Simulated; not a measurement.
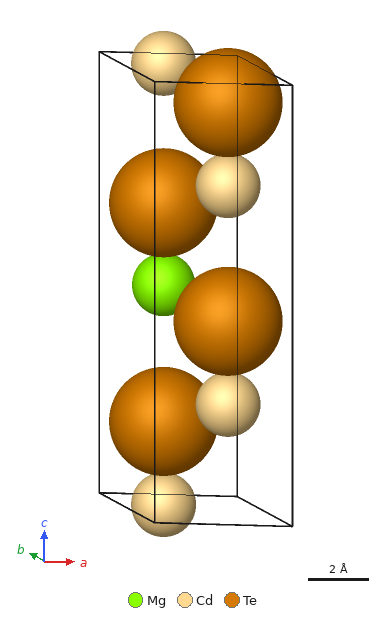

An orthographic space-filling view of the structure, slightly off an axis. Atoms at the boundary of the conventional unit cell (the box) are drawn once for each face, edge or corner they touch.

MgCd$_{3}$Te$_{4}$, space group P3m1 (No. 156), a = 4.661 Å, b = 4.661 Å, c = 15.238 Å, α = 90.00°, β = 90.00°, γ = 120.00°. The model was built from a structure type filled with these elements by a generator (whether the compound takes this form wasn't checked). Earlier steps of the study, as a rule a relaxation of our own, may have changed the cell and positions, so they can lie some per cent off the listed ones. It went into a calculation with the program.

This one geometry was computed with an electronic-structure code (DFT, plane waves, PAW) at three levels of theory: LDA, r2SCAN and PBE.

**Which level gives the highest pressure at this volume, and what does that say about its equilibrium volume?**

Highest: PBE (0.0 GPa), which points to the largest equilibrium volume. Lowest, with the smallest volume: LDA (-3.2 GPa). Levels within 0.5 GPa of each other can't be told apart.

**How does the band gap change with the level of theory?**

LDA: a gap of 0.66 eV, direct; PBE: a gap of 0.90 eV, direct; r2SCAN: a gap of 1.42 eV, direct.

**Collect the results in a table.**

| level | cutoff (eV) | k-mesh of the run's cell | gap (eV) | pressure (GPa) |
| --- | --- | --- | --- | --- |
| LDA | 420 | 6×6×2 | 0.66 | -3.2 |
| r2SCAN | 500 | 6×6×2 | 1.42 | -1.0 |
| PBE | 420 | 6×6×2 | 0.90 | 0.0 |

Gaps are taken on the k-mesh, the band path or extra points of each run.

Wall-clock times with 8 atoms in the input: LDA single point, 57 s; PBE single point, 59 s; r2SCAN single point, 82 s. They ran on 4 threads of Intel Xeon Platinum 8488C (Sapphire Rapids). Launch command: `dft run input.yaml --threads 4 --pin off --max-ram 8192MiB --backend cpu --events-out ev --progress --plain --runs-dir out`. The times give a sense of scale, and aren't a controlled comparison. The hosts were shared, and the program was a development build.
